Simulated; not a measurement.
# ThSi2: band-structure calculation

The run: band-structure calculation of ThSi2 (I4₁/amd, 6 atoms in the cell). Method and program: DFT PBE, scalar-relativistic, plane waves, PAW, no spin polarisation.

Figures and captions count atoms from 1; the log counts them from 0 in places.

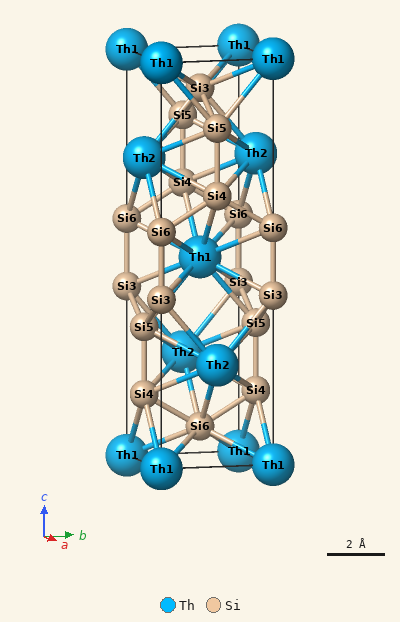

*The input geometry (ball-and-stick view of the cell 2 times as large as that of the calculation, set on its symmetry axes, seen slightly off an axis; atoms are numbered from 1 in the order of the input). An atom can appear more than once, as a periodic image.*

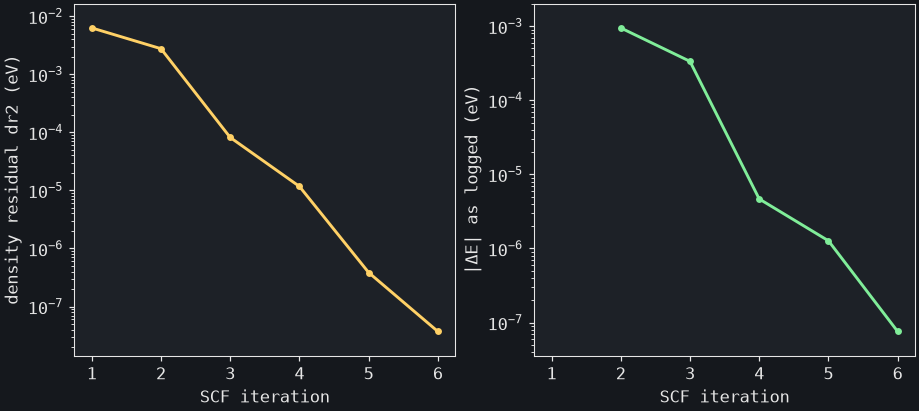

*Convergence of the self-consistent field: density residual dr2 and size of the energy change against the SCF iteration.*

The residual falls at every step.

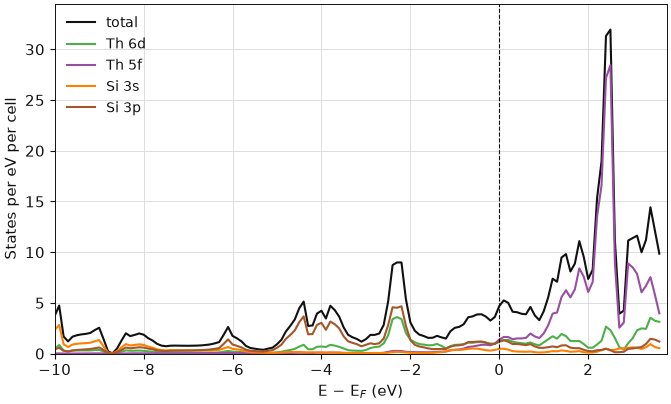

*Density of states (projected on Löwdin-orthogonalised atomic shells), with energies from the Fermi level.*

There are states at the Fermi level: a metal at this level of theory.

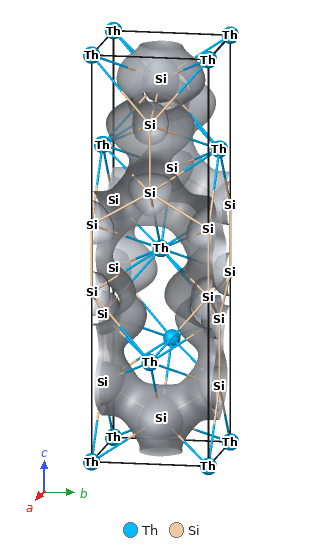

*Isosurface of the electron localisation function at 0.6 (grey), seen slightly off an axis. Only the valence region is drawn (cores and ρ < 0.01 e/Å³ removed). Sticks mark near contacts. The outline is the cell set on symmetry axes.*

The ELF exceeds this value in one network that runs through the whole crystal, counted in one cell of 12 atoms. Profiles from the grid: Si–Si (2.39 Å): the ELF peaks at about 0.75 between the atoms, which marks a shared electron pair. Th–Si (3.16 Å): the ELF peaks at about 0.70 in the valence shell of Si, 0.9 Å from its nucleus, and drops to about 0.20 between the two atoms; a polar contact without a shared pair, in a metal. In a PAW calculation such maps are meaningful between the atoms, not at the nuclei.

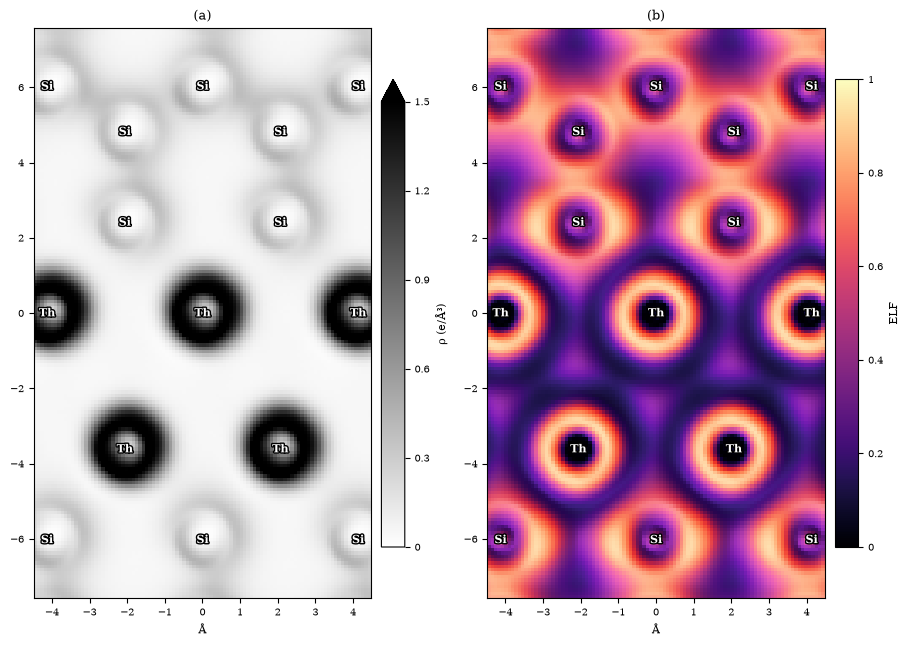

*(a) valence electron density; (b) ELF on the (010) plane of the conventional cell.*

Atoms in the plane: Th and Si. Si–Si (2.39 Å): ρ at the midpoint is about 0.45 e/Å³, a local maximum along the line; the ELF peaks at about 0.75 between the atoms (localised, shared-pair bonding). Th–Si (3.17 Å): ρ is about 0.2 e/Å³ halfway; the ELF peaks at about 0.70 in the valence shell of Si, 1.0 Å from its nucleus, and drops to about 0.20 between the two atoms; a polar contact without a shared pair, in a metal. Away from the nuclei the density in this plane falls to 0.08 e/Å³ at its lowest. The strong features right at Th lie inside the PAW spheres (semicore, d or f shells) and say nothing about bonding.

The input and output of the run follow.

**Input**
```yaml
crystal:
  lattice:
    - [-2.0662427791, 2.0662427791, 7.2271735754]
    - [2.0662427791, -2.0662427791, 7.2271735754]
    - [2.0662427791, 2.0662427791, -7.2271735754]
  atoms:
    - { symbol: Th, position: [0.0, 0.0, 0.0] }
    - { symbol: Th, position: [0.75, 0.25, 0.5] }
    - { symbol: Si, position: [0.4167564731, 0.4167564731, 0.0] }
    - { symbol: Si, position: [0.1667564731, 0.6667564731, 0.5] }
    - { symbol: Si, position: [0.3332435269, 0.8332435269, 0.5] }
    - { symbol: Si, position: [0.5832435269, 0.5832435269, 0.0] }
basis:
  ecutwfc: 420
  ecutrho_ratio: 4
kpoints:
  mp_grid: { grid: [10, 10, 10] }
  band_path:
    path:
      - [[0.0, 0.0, 0.0], [0.0, 0.0, 0.5], [0.25, 0.25, 0.25], [0.0, 0.5, 0.0], [0.0, 0.0, 0.0], [0.5, 0.5, -0.5], [0.27043458, 0.72956542, -0.27043458]]
      - [[-0.27043458, 0.27043458, 0.27043458], [0.0, 0.0, 0.0]]
      - [[0.0, 0.0, 0.5], [-0.04086916, 0.04086916, 0.5]]
      - [[0.5, 0.5, -0.04086916], [0.5, 0.5, -0.5]]
    npoints: 14
hamiltonian:
  xc: pbe
scf:
  occupations: { method: gaussian, width: 0.05 }
  n_extra_bands: 21
output:
  forces: true
  stress: true
  eigenvalues: true
  populations: true
  hubbard: { sites: [{ species: Th, l: f }] }
  dos: { projected: true, de: 0.02, nscf_kmesh: { grid: [15, 15, 15] } }
  bader: true
  write_density: true
  write_potential: true
  elf: true
  volumetric_format: npy
```

Run as:
```bash
dft run input.yaml --threads 4 --pin off --max-ram 8192MiB --backend cpu --events-out ev --progress --plain --runs-dir out
```

**Output**
```
basis.fft_grid_basis auto: the FFT boxes are laid along the combinations [[1, -1, 0], [0, 1, 0], [1, 0, 1]] of the cell's own vectors, 5.844, 7.796 and 4.132 Å long. The dense box has 40×54×30 points. Along the cell's own vectors, as sized, it would have 54×54×54, 2.43 times as many. Of the 16 symmetry operations that the crystal satisfies within crystal.symmetry.tolerance (time reversal apart; of a slab, those that keep its plane) the dense box along the cell's own vectors carries 16, and the one as laid loses 14 of those. basis.fft_grid_basis: typed keeps the cell's own vectors: state it where this run's energies or levels are differenced outside the engine with another run's, or held beside a run that keeps those vectors. Those combinations have planes normal to reciprocal vector 3, as the cell's own vectors have. Each planar average written beside output.write_density, output.write_potential has a row for each plane of the box: 30. The volumetric files lie along those combinations, not along the cell's own vectors: a cube or XSF file states them, and fields.json those of NumPy files.
Th: projections on atomic orbitals take those of the free atom [Xe 4f14 5d10] 5f0 6s2 6p6 6d2 7s2, of charge +0.00 (hamiltonian.pseudopotentials.projection_atoms); the dataset's partial waves leave at most 9.8e-5 of an orbital's norm unspanned inside its sphere
scf.n_extra_bands = 21 over 20 filled bands (N_el = 40.0): the run solves 41 bands
Engine: dft, aarch64-unknown-linux-gnu
Pseudopotentials: kind: paw
Pseudopotential: Th, paw, valence charge 12, recommended cutoff 420 eV (normal), Th.paw
Pseudopotential: Si, paw, valence charge 4, recommended cutoff 420 eV (normal), Si.paw
Functional definition: PBE
  parameter kappa = 0.804
  parameter beta = 0.06672455060314922
  exchange = pbe_x(kappa = kappa, mu = beta*pi^2/3)
  correlation = pbe_c(beta = beta)
Crystal: 6 atoms, lattice volume = 123.422 Å³
Basis set: ecut = 420 eV, 2405 PW (Γ), FFT grids on a1−a2, a2, a1+a3, exchange–correlation on 80×108×60 points (8 copies of the dense FFT grid, shifted against one another)
Bands: 41, of which v1, the nominal top of the filled ones, is band 20 counted from 1 (19 counted from 0)
Symmetry: 16 space group operations
Space group: I41/amd (ITA 141), of the structure as read, at distance tolerance 5.0e-5 Å
k-points: 102 of 1000
Non-local potential: Th, projectors of the file, l = 0: 3, l = 1: 2, l = 2: 2, l = 3: 3
Non-local potential: Si, projectors of the file, l = 0: 2, l = 1: 2, l = 2: 2
PAW form: soft (Blöchl's): semilocal exchange-correlation on the pseudo side does not see the compensation charge
PAW one-centre angular grid: Th, 590 points (default); XC on 64 Gauss nodes
PAW one-centre angular grid: Si, 110 points (default); XC on 64 Gauss nodes
Initial density: superposition of atomic densities (neutral atoms: chi_scale 0, normalization atom), corrected by the library's trained network
Initial wavefunctions: pseudopotential atomic-orbital guess
Functional: x = pbe(κ = 0.804, μ = 0.2195149727645171), c = pbe(β = 0.06672455060314922)
SCF iter   1: F=—  HF=-29014.239039 eV  |F-HF|=—  |Δ(HF+E_count)|=         —  Δρ=2.28e-3  dr2=6.27e-3  ethr=1.77e-3  ⟨swp⟩=5.7  Hψ=18636  notcnv=0  defer=176
preconditioner: auto → Kerker (q_TF=auto, 2.261 Å⁻¹)  [metal: Δε(μ)=0.010 eV  Ē_g=11.368 eV  σ=0.050 eV  W_gap=0.11  n_scr=24 (ndim 8)  ℏωp=20.1 eV  f_vac=0.000  D(μ)=4.60/eV (n_scr^D=32)]
SCF iter   2: F=—  HF=-29014.238092 eV  |F-HF|=—  |Δ(HF+E_count)|=   9.47e-4  Δρ=1.37e-3  dr2=2.75e-3  ethr=1.57e-5  ⟨swp⟩=1.9  Hψ=5760  notcnv=0  defer=618
SCF iter   3: F=—  HF=-29014.237757 eV  |F-HF|=—  |Δ(HF+E_count)|=   3.35e-4  Δρ=2.00e-4  dr2=8.16e-5  ethr=6.88e-6  ⟨swp⟩=2.7  Hψ=4265  notcnv=0  defer=618
SCF iter   4: F=—  HF=-29014.237762 eV  |F-HF|=—  |Δ(HF+E_count)|=   4.66e-6  Δρ=9.43e-5  dr2=1.17e-5  ethr=2.04e-7  ⟨swp⟩=2.7  Hψ=4391  notcnv=0  defer=618
SCF iter   5: F=—  HF=-29014.237763 eV  |F-HF|=—  |Δ(HF+E_count)|=   1.27e-6  Δρ=1.65e-5  dr2=3.85e-7  ethr=2.92e-8  ⟨swp⟩=2.5  Hψ=4219  notcnv=0  defer=618
SCF iter   6: F=-29014.237763 eV  HF=-29014.237763 eV  |F-HF|=2.23e-8  |Δ(HF+E_count)|=   7.58e-8  Δρ=4.35e-6  dr2=3.72e-8  ethr=2.50e-10  ⟨swp⟩=13.8  Hψ=29451  notcnv=0
SCF 1 converged in 6 iterations: F = -29014.237763 eV  dr2 = 3.72e-8
  greatest PAW one-centre occupation: 0.978 electrons in one spin orbital (limit 2), on the Th atom at site 1 (counted from 0), in its partial waves of l = 0
NSCF: frozen V_eff on 130 k-points
NSCF: frozen V_eff on 288 k-points
SCF converged after 6 iterations
Free energy (F): -29014.237763 eV
Harris-Foulkes:  -29014.237763 eV  (|F-HF|=2.23e-8)
Internal energy: -29014.231983 eV  (E = F + TS)
E sigma→0 (E₀):  -29014.234873 eV
Entropy (-TS):   -0.005780 eV (-0.963 meV/atom)
Fermi energy:    13.134381 eV
--- Per-component energies (eV) ---
  E_band       = 49.501412
  E_kinetic    = 618.492504
  E_local      = -723.726407  (includes V_loc(G=0)·N_el)
  E_nonlocal   = 421.580552
  E_hartree    = 191.927989
  E_xc         = -1001.873863
  E_vxc        = -546.894899  (∫ρ·V_xc dr)
  E_paw        = -26149.208311  (= ΣΔE_a)
  E_vpaw       = -103.809301  (= ΣTr[D̂ρ^β])
  E_aug_tail   = 0.000025  (compensation charges beyond the density's cutoff)
  E_ewald      = -2371.424472
  E_smearing   = -0.005780  (= −TS)
  E_closure    = 0.000000  (closes the sum)
  Σ components = -29014.237763   (vs F -29014.237763, Δ=0.00e0)
--- Forces (eV/Å), atoms counted from 1 ---
  atom   1  Th     0.00000000    -0.00000000     0.00000000
  atom   2  Th     0.00000000     0.00000000     0.00000000
  atom   3  Si     0.00000000    -0.00000000    -0.00822334
  atom   4  Si    -0.00000000    -0.00000000    -0.00822334
  atom   5  Si     0.00000000    -0.00000000     0.00822334
  atom   6  Si    -0.00000000     0.00000000     0.00822334
  max |Σ_I F_I| component: 1.04e-17 eV/Å
--- Stress (GPa, compression-positive) ---
       -0.026768       0.000000       0.000000
        0.000000      -0.026768       0.000000
        0.000000      -0.000000       0.053958
  P = ⅓ Tr σ = 0.0001 GPa (0.001 kbar)
--- Band table (eV; the first three rows and the last of 102) ---
  k-point 0: bands = ["-26.3432", "-26.3188", "-4.8778", "-4.2376", "-4.2376", "-4.2231", "-4.2231", "-4.1639", "1.3921", "4.2143", "4.5487", "9.5755", "9.5755", "9.6519", "10.1149", "10.6551", "10.6551", "11.6803", "11.8312", "12.1301", "13.0656", "13.7329", "13.7329", "13.8582", "13.8582", "14.5557", "14.8235", "15.5397", "15.5443", "15.7534", "15.7534", "15.8365", "15.8954", "15.9811", "15.9811", "16.0806", "16.5951", "16.5951", "16.6067", "16.8202", "17.2643"]
  k-point 1: bands = ["-26.3399", "-26.3169", "-4.8397", "-4.3049", "-4.2981", "-4.2892", "-4.2648", "-4.1486", "1.6628", "4.1852", "4.7502", "8.7970", "8.8937", "9.6564", "10.0891", "10.8140", "11.0633", "11.8526", "12.0415", "12.2387", "12.8833", "13.2292", "13.6580", "13.9906", "14.0559", "14.6207", "14.9020", "15.5049", "15.5427", "15.6509", "15.6635", "15.7794", "15.9181", "15.9751", "16.0106", "16.1537", "16.4410", "16.5567", "16.7153", "17.0633", "17.1496"]
  k-point 2: bands = ["-26.3312", "-26.3119", "-4.7410", "-4.4734", "-4.4202", "-4.4049", "-4.3681", "-4.1463", "2.3051", "4.1769", "4.9739", "7.9861", "8.1782", "8.9802", "9.7377", "11.0490", "11.3823", "11.8762", "12.2952", "12.3519", "12.5003", "12.8998", "14.2931", "14.4752", "14.7793", "14.8603", "15.0106", "15.3940", "15.5359", "15.5437", "15.5448", "15.6175", "15.9419", "16.0027", "16.1351", "16.4500", "16.5028", "16.8269", "17.1342", "17.3677", "17.5333"]
  k-point 101: bands = ["-26.3310", "-26.3310", "-4.5485", "-4.5485", "-4.2957", "-4.2957", "-4.1635", "-4.1635", "2.3225", "2.3225", "7.0398", "7.0398", "9.5568", "9.5568", "10.4628", "10.4628", "10.6157", "10.6157", "13.0802", "13.0802", "13.5672", "13.5672", "14.3855", "14.3855", "14.7020", "14.7020", "14.8389", "14.8389", "15.6762", "15.6762", "15.7462", "15.7462", "16.1688", "16.1688", "16.2388", "16.2388", "16.2395", "16.2395", "16.8542", "16.8542", "17.1906"]
--- Löwdin populations: 6 sites ---
  site symbol       q [e]
     0     Th     11.8800
     1     Th     11.8800
     2     Si      3.9765
     3     Si      3.9765
     4     Si      3.9765
     5     Si      3.9765
  spilling = 0.008353 (of n_electrons = 40.000000)
--- Bader charges: 6 sites ---
  site symbol  charge [e]  shift [e]
     0     Th      1.5348     0.0000
     1     Th      1.5348     0.0000
     2     Si     -0.7674     0.0000
     3     Si     -0.7674     0.0000
     4     Si     -0.7674     0.0000
     5     Si     -0.7674     0.0000
  estimated error of the sums over rays = 8.1e-4 e
--- Occupation matrices: 2 shells (Löwdin-built; ε = 2.00e-2, provisional) ---
  Th0 f_5F: site group D2d (-42m)
  Th0 f_5F -      Tr n = 0.3302  λ = 0.032 0.032 0.039 0.050 0.055 0.055 0.068  [7× z3 0.14 E(0.57)]
  Th1 f_5F: site group D2d (-42m)
  Th1 f_5F -      Tr n = 0.3302  λ = 0.032 0.032 0.039 0.050 0.055 0.055 0.068  [7× z3 0.14 E(0.57)]
  Tr n, λ and their labels are of the run-group-symmetrised matrices; stabiliser: 32 of 32 elements of G0×{1,Θ} (closed), max defect 2.0e-16 at τ = 4.2e-3
```

**File bader_charges.tsv**
```
# site	symbol	x_ang	y_ang	z_ang	partial_charge_e	electrons	volume_ang3	relative_density_drop	shared_charge_e	partial_wave_shift_e
# quadrature_error_electrons = 8.1e-4
0	Th	0.0000	0.0000	0.0000	1.53481	88.46519	23.10	-	1.53481	0.00000
1	Th	0.0000	2.0662	3.6136	1.53478	88.46522	23.10	-	1.53478	0.00000
2	Si	0.0000	0.0000	6.0239	-0.76738	14.76738	19.31	-	-0.76738	0.00000
3	Si	2.0662	0.0000	2.4104	-0.76738	14.76738	19.31	-	-0.76738	0.00000
4	Si	2.0662	0.0000	4.8168	-0.76742	14.76742	19.31	-	-0.76742	0.00000
5	Si	0.0000	0.0000	8.4304	-0.76740	14.76740	19.31	-	-0.76740	0.00000
```

**File populations.tsv**
```
# site	symbol	l	j	q
# orbitals = lowdin
# n_electrons = 40.000000
# spilling = 0.008353
# projection_atom_Th: [Xe 4f14 5d10] 5f0 6s2 6p6 6d2 7s2
0	Th	0_6S	-	1.928131
0	Th	0_7S	-	0.425254
0	Th	1_6P	-	5.950935
0	Th	2_6D	-	2.915395
0	Th	3_5F	-	0.660322
1	Th	0_6S	-	1.928131
1	Th	0_7S	-	0.425254
1	Th	1_6P	-	5.950935
1	Th	2_6D	-	2.915395
1	Th	3_5F	-	0.660322
2	Si	0_3S	-	1.186483
2	Si	1_3P	-	2.789968
3	Si	0_3S	-	1.186483
3	Si	1_3P	-	2.789968
4	Si	0_3S	-	1.186483
4	Si	1_3P	-	2.789968
5	Si	0_3S	-	1.186483
5	Si	1_3P	-	2.789968
```

**Key numbers**

| quantity | value |
| --- | --- |
| outcome | converged |
| space group (tolerance 0.01 Å) | I4₁/amd (141) |
| electrons treated | 40 |
| free energy | −29014.2378 eV |
| Fermi energy | 13.134 eV |
| gap on the k-point mesh | none (metallic) |
| pressure | 0.00 GPa |
| largest force (length of the vector) | 0.008 eV/Å |
| hardware | 4 threads of Arm Neoverse V1, 24 GiB of memory available, shared host |
| wall time | 47 s (CPU time 3.1 min) |
| peak memory | 1.1 GiB |

Spin–orbit coupling is left out, which matters for Th.
